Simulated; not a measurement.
Single-point calculation, with input and output: Sr$_{8}$Ti$_{8}$O$_{23}$H (charge −1) (part 2 of 2)

The same run, continued: Sr$_{8}$Ti$_{8}$O$_{23}$H (defect cell, 40 atoms in the cell, total charge −1); DFT, HSE06, PAW, plane waves; cutoff 420 eV, 1×1×1 k-mesh, Fermi–Dirac smearing of 0.01 eV.

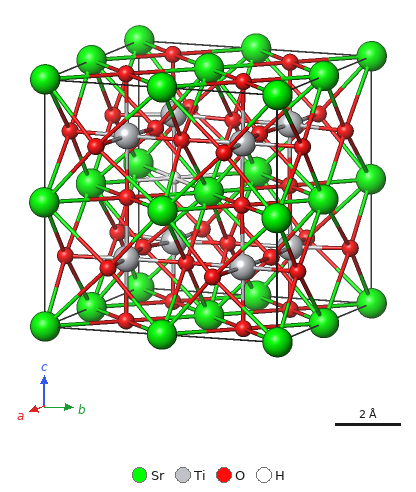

Fig. 1: The input geometry (ball-and-stick view of the cell of the calculation, seen slightly off an axis).

**Log, continued**
```
SCF iter   1: F=—  HF=-61483.379388 eV  |F-HF|=—  |Δ(HF+E_count)|=         —  Δρ=1.16e-4  dr2=1.40e-4  ethr=4.99e-7  ⟨swp⟩=8.0  Hψ=467  notcnv=0
preconditioner: auto → none  [insulator: Δε(μ)=0.506 eV  Ē_g=14.639 eV  σ=0.010 eV  W_gap=1.00  n_scr=122 (ndim 8)  ℏωp=26.3 eV  f_vac=0.000  D(μ)=0.00/eV (n_scr^D=0)]
SCF iter   2: F=—  HF=-61483.379491 eV  |F-HF|=—  |Δ(HF+E_count)|=   1.03e-4  Δρ=3.01e-4  dr2=1.40e-3  ethr=3.77e-8  ⟨swp⟩=4.0  Hψ=485  notcnv=0
SCF iter   3: F=—  HF=-61483.379388 eV  |F-HF|=—  |Δ(HF+E_count)|=   1.02e-4  Δρ=4.28e-5  dr2=6.51e-6  ethr=3.77e-8  ⟨swp⟩=4.0  Hψ=435  notcnv=0
SCF iter   4: F=—  HF=-61483.379396 eV  |F-HF|=—  |Δ(HF+E_count)|=   7.14e-6  Δρ=5.63e-5  dr2=3.45e-5  ethr=1.60e-9  ⟨swp⟩=5.0  Hψ=536  notcnv=0
SCF iter   5: F=—  HF=-61483.379391 eV  |F-HF|=—  |Δ(HF+E_count)|=   4.65e-6  Δρ=2.83e-5  dr2=1.06e-5  ethr=1.60e-9  ⟨swp⟩=4.0  Hψ=458  notcnv=0
SCF iter   6: F=—  HF=-61483.379390 eV  |F-HF|=—  |Δ(HF+E_count)|=   5.85e-7  Δρ=1.71e-5  dr2=3.43e-6  ethr=1.60e-9  ⟨swp⟩=4.0  Hψ=365  notcnv=0
SCF iter   7: F=—  HF=-61483.379390 eV  |F-HF|=—  |Δ(HF+E_count)|=   1.89e-7  Δρ=1.14e-5  dr2=1.66e-6  ethr=9.41e-10  ⟨swp⟩=5.0  Hψ=370  notcnv=0
SCF iter   8: F=—  HF=-61483.379390 eV  |F-HF|=—  |Δ(HF+E_count)|=   1.39e-8  Δρ=7.14e-6  dr2=6.15e-7  ethr=4.33e-10  ⟨swp⟩=5.0  Hψ=385  notcnv=0  defer=1
SCF iter   9: F=—  HF=-61483.379390 eV  |F-HF|=—  |Δ(HF+E_count)|=   8.88e-9  Δρ=3.27e-6  dr2=8.30e-8  ethr=1.65e-10  ⟨swp⟩=6.0  Hψ=393  notcnv=0  defer=1
SCF iter  10: F=—  HF=-61483.379390 eV  |F-HF|=—  |Δ(HF+E_count)|=   1.82e-9  Δρ=1.73e-6  dr2=8.15e-9  ethr=2.22e-11  ⟨swp⟩=7.0  Hψ=418  notcnv=0  defer=1
SCF iter  11: F=-61483.379390 eV  HF=-61483.379390 eV  |F-HF|=3.13e-9  |Δ(HF+E_count)|=  5.09e-11  Δρ=1.08e-6  dr2=4.56e-9  ethr=4.46e-12 (applied; sched 2.26e-12)  ⟨swp⟩=5.0  Hψ=391  notcnv=0  defer=4
SCF 3 converged in 11 iterations: F = -61483.379390 eV  dr2 = 4.56e-9
  Residual-converged pass: ⟨swp⟩=3.0  Hψ=444  notcnv=0  max |occ|·‖R‖ = 1.1e-6 eV (tolerance 1.5e-6 eV)  dr2=4.65e-9  dr2_onsite=6.71e-10  max |Δocc| = 5.9e-19
hybrid outer 2: dexx = +3.260e-5 eV, tail = 7.30e-8 eV, Δε = 4.58e-3 eV (about 9.51e-5 eV left of the loop's levels), ΔF = 7.77e-3 eV/Å (tail 6.21e-4)
WARN: the filled states extend beyond the cell (their overlap across the Brillouin zone is 0.048, against 0 in a metal and nearly 1 for localised states). With one k-point a hybrid's gap, moments and forces can then be wrong. Use a denser k-mesh, or a larger cell for a defect
NSCF: frozen V_eff on 1 k-points
hybrid SCF converged: 2 outer / 25 inner (+8 warm-up), last move |dexx| = 3.26e-5 eV, tail = 7.30e-8 eV
Stability not checked: this state was not tested for a lower state beside it, because the functional holds exact exchange (a hybrid, or Hartree-Fock), whose exchange loop this test does not read (fock_operator; see scf.lower_state_search)
Free energy (F): -61483.379390 eV
Harris-Foulkes:  -61483.379390 eV  (|F-HF|=3.13e-9)
Internal energy: -61483.379390 eV  (E = F + TS)
E sigma→0 (E₀):  -61483.379390 eV
Fermi energy:    12.979585 eV
--- Per-component energies (eV) ---
  E_band       = -2271.281252
  E_kinetic    = 8274.494952
  E_local      = -18873.269708  (includes V_loc(G=0)·N_el)
  E_nonlocal   = 2697.898435
  E_hartree    = 6628.983761
  E_xc         = -3144.600360
  E_vxc        = -3597.496117  (∫ρ·V_xc dr)
  E_exx        = -959.744742  (= α·E_x^exact, valence–valence)
  E_paw        = -33385.836327  (= ΣΔE_a)
  E_vpaw       = -2111.441038  (= ΣTr[D̂ρ^β])
  E_aug_tail   = 0.056180  (compensation charges beyond the density's cutoff)
  E_ewald      = -22716.396781
  E_core_change = -4.964803  (= ΣΔE_core)
  E_smearing   = -0.000000  (= −TS)
  E_closure    = 0.000003  (closes the sum)
  E_deformation_potential = -20.679473  (in the stress; not in F)
  Σ components = -61483.379390   (vs F -61483.379390, Δ=7.28e-12)
--- Forces (eV/Å), atoms counted from 1 ---
  atom   1  Sr     0.06882212     0.04599070     0.00931999
  atom   2  Sr     0.05686437     0.07154086    -0.01880624
  atom   3  Sr     0.04974017    -0.04930732     0.01126103
  atom   4  Sr     0.07880164    -0.07131140    -0.01286051
  atom   5  Sr    -0.06324157     0.05663688     0.01577773
  atom   6  Sr    -0.04841109     0.04708543    -0.01571341
  atom   7  Sr    -0.04717679    -0.06871362     0.02748411
  atom   8  Sr    -0.07915563    -0.05615870    -0.02374366
  atom   9  Ti     0.00786969     0.03420593    -0.10445097
  atom  10  Ti    -0.03076053    -0.00748314     0.09983139
  atom  11  Ti    -0.01801606     0.01830056     0.01269705
  atom  12  Ti    -0.01343481    -0.02073123    -0.00818840
  atom  13  Ti     0.00818652     0.00425187    -0.00461324
  atom  14  Ti    -0.01802793     0.01429417    -0.01043962
  atom  15  Ti    -0.02993054     0.02980516    -0.01550138
  atom  16  Ti    -0.01407400     0.03288480     0.01429323
  atom  17  O     -0.00245407     0.00047174    -0.00184455
  atom  18  O     -0.00826323    -0.00626944     0.00647552
  atom  19  O      0.00668902     0.01150408    -0.00497472
  atom  20  O      0.00350066     0.00886442    -0.00823598
  atom  21  O     -0.00888970     0.00076920     0.01307384
  atom  22  O      0.01408551    -0.01022219    -0.00447710
  atom  23  O     -0.00123381    -0.00288448     0.00629938
  atom  24  O     -0.12585573    -0.03638910    -0.00332994
  atom  25  O     -0.09883171     0.04640683     0.01774836
  atom  26  O     -0.09314283     0.07221808     0.00992845
  atom  27  O     -0.10706595    -0.03828007    -0.00656380
  atom  28  O      0.13653575     0.04099482    -0.00074283
  atom  29  O      0.16709808    -0.04621007     0.02159717
  atom  30  O      0.13718872    -0.03927132     0.00125591
  atom  31  O      0.13536274     0.07226914     0.01194389
  atom  32  O      0.04487524    -0.16750596    -0.01911083
  atom  33  O     -0.04501178    -0.13003621     0.00853936
  atom  34  O     -0.04549437     0.09544786    -0.01645855
  atom  35  O      0.04356954     0.12818404     0.00365408
  atom  36  O     -0.07132518    -0.13355303    -0.01011786
  atom  37  O      0.04287981    -0.13583835     0.00225133
  atom  38  O      0.03968076     0.10239257     0.00772404
  atom  39  O     -0.07763226     0.09360871    -0.01274051
  atom  40  H      0.00566694    -0.00793349     0.00175322
  max |Σ_I F_I| component: 2.87e-5 eV/Å
--- Charged-cell corrections in eV (Makov–Payne, q = -1.000 e, ε = 300.000) ---
  F (periodic)     = -61483.379390  (uncorrected; the corrections below are reported, never added to it)
  E_corr1          = +0.008749  (monopole, q²α_M/2εL)
  F Makov-Payne    = -61483.370641  (F + E_corr1; no measured alignment; for a localised charge, not one spread in a band: unchecked)
--- Band table (eV) ---
  k-point 0: bands = ["-51.3884", "-51.3855", "-51.1331", "-51.1304", "-51.1164", "-51.1126", "-50.7862", "-50.7840", "-26.1080", "-26.0990", "-26.0965", "-26.0771", "-26.0574", "-26.0298", "-25.8928", "-25.8832", "-25.8767", "-25.8730", "-25.8270", "-25.8148", "-25.8036", "-25.7990", "-25.7740", "-25.7700", "-25.7478", "-25.7394", "-25.6255", "-25.6109", "-25.6063", "-25.5826", "-25.5740", "-25.5316", "-25.5158", "-25.5110", "-25.4828", "-25.4784", "-25.4666", "-25.4527", "-25.4455", "-25.4215",
      "-10.1454", "-10.0802", "-10.0160", "-9.9559", "-9.6820", "-9.6004", "-9.5560", "-9.2163", "-9.1740", "-9.1344", "-9.1043", "-9.0682", "-9.0603", "-9.0507", "-8.9896", "-8.9492", "-8.9393", "-8.9075", "-8.8670", "-8.8453", "-8.8314", "-8.7755", "-8.7494", "-6.5618", "-6.5216", "-6.3945", "-6.3912", "-6.3602", "-6.3320", "-6.3243", "-6.3086", "-6.2953", "-6.2906", "-6.2409", "-6.2215", "-6.1932", "-6.1913", "-6.1482", "-6.1280", "-6.1041",
      "-6.0936", "-6.0197", "-5.9627", "-5.9536", "-5.9503", "-5.9000", "-5.8339", "4.2077", "4.2938", "4.3242", "4.4119", "4.4753", "4.5294", "4.5456", "4.5780", "4.6064", "4.7253", "4.8066", "4.8122", "4.8842", "4.9036", "4.9417", "4.9859", "5.1741", "5.2251", "5.2619", "5.4046", "5.4629", "5.5069", "5.5946", "5.6683", "5.7065", "5.7542", "5.7591", "5.7888", "5.8341", "5.8604", "5.8914", "5.9290", "5.9358",
      "5.9683", "6.0372", "6.0456", "6.1449", "6.2599", "6.4207", "6.4853", "6.6696", "6.6924", "6.9825", "7.0355", "7.1838", "7.2976", "7.3401", "7.4825", "7.5054", "7.5406", "7.5802", "7.5871", "7.6129", "7.6247", "7.6668", "7.7130", "7.7847", "7.8094", "7.8649", "7.8871", "7.9876", "8.0178", "8.0389", "8.1653", "8.3857", "8.4792", "8.5162", "8.5752", "8.5951", "8.6901", "12.7264", "13.2336", "13.2599",
      "13.3801", "13.3947", "13.4993", "14.1186", "14.2219", "14.3438", "14.4105", "14.4592", "14.5138", "14.5321", "14.5411", "14.5880", "14.6209", "14.6767", "14.8070", "15.0732", "15.0846", "15.0972", "15.1075", "15.2380", "15.2634", "15.4540", "15.9767", "16.0108", "16.0627", "16.2461", "16.5263", "16.6482", "16.7811", "16.8496", "16.9576", "17.2132", "17.3397", "17.4728", "17.7462", "17.7935", "17.8441", "17.9671"]
--- Löwdin populations: 40 sites ---
  site symbol       q [e]
     0     Sr      8.2615
     1     Sr      8.2670
     2     Sr      8.2623
     3     Sr      8.2691
     4     Sr      8.2642
     5     Sr      8.2705
     6     Sr      8.2615
     7     Sr      8.2671
     8     Ti     10.8075
     9     Ti     10.8088
    10     Ti     10.6959
    11     Ti     10.6981
    12     Ti     10.6979
    13     Ti     10.6974
    14     Ti     10.6809
    15     Ti     10.6817
    16      O      6.8718
    17      O      6.9659
    18      O      6.9379
    19      O      6.9662
    20      O      6.9378
    21      O      6.9456
    22      O      6.9671
    23      O      6.9591
    24      O      6.9718
    25      O      6.9658
    26      O      6.9661
    27      O      6.9702
    28      O      6.9582
    29      O      6.9648
    30      O      6.9659
    31      O      6.9574
    32      O      6.9703
    33      O      6.9714
    34      O      6.9598
    35      O      6.9659
    36      O      6.9656
    37      O      6.9653
    38      O      6.9660
    39      H      1.4748
  spilling = 0.008220 (of n_electrons = 316.000000)
```

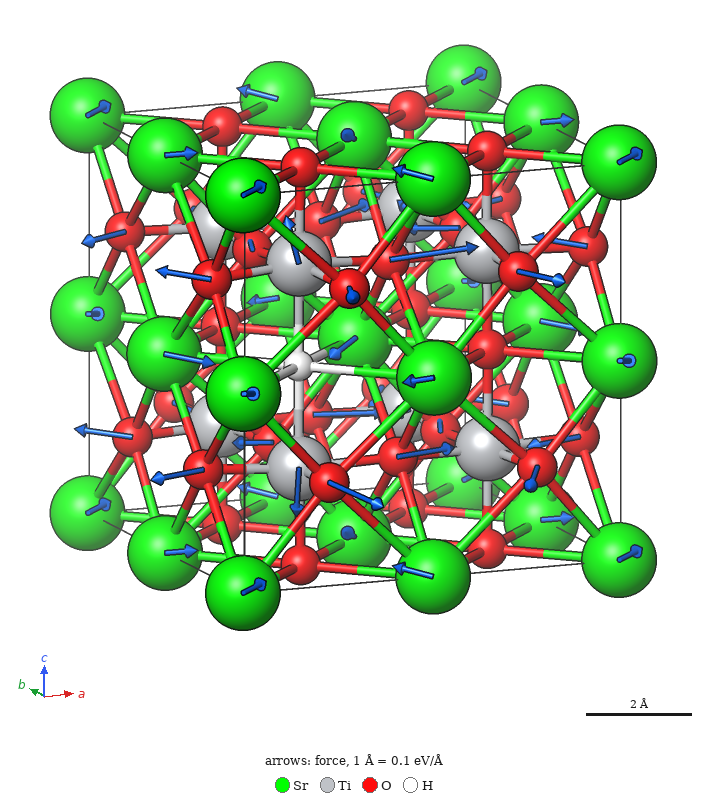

Fig. 2: Forces on the atoms as blue arrows (ball-and-stick view of the cell of the calculation, seen slightly off an axis); the smallest are left out. The largest act on O29, O32 (0.17 eV/Å); O31, O36 (0.15 eV/Å); O28, O30, O33, O37 (0.14 eV/Å); O35 (0.14 eV/Å), among others. Atoms are counted from 1 in the order of the input and aren't labelled in the picture. 

**Results in brief**

| quantity | value |
| --- | --- |
| outcome | converged |
| electrons treated | 316 |
| free energy | −61483.3794 eV |
| Fermi energy | 12.980 eV |
| largest force (length of the vector) | 0.175 eV/Å |
| wall time | 1.8 min (CPU time 14 min) |
| peak memory | 2.1 GiB |

**Remarks**

The program warns: the gap may close elsewhere in the zone. The k-point mesh may be coarse for a cell of this size, so the results may not be converged.
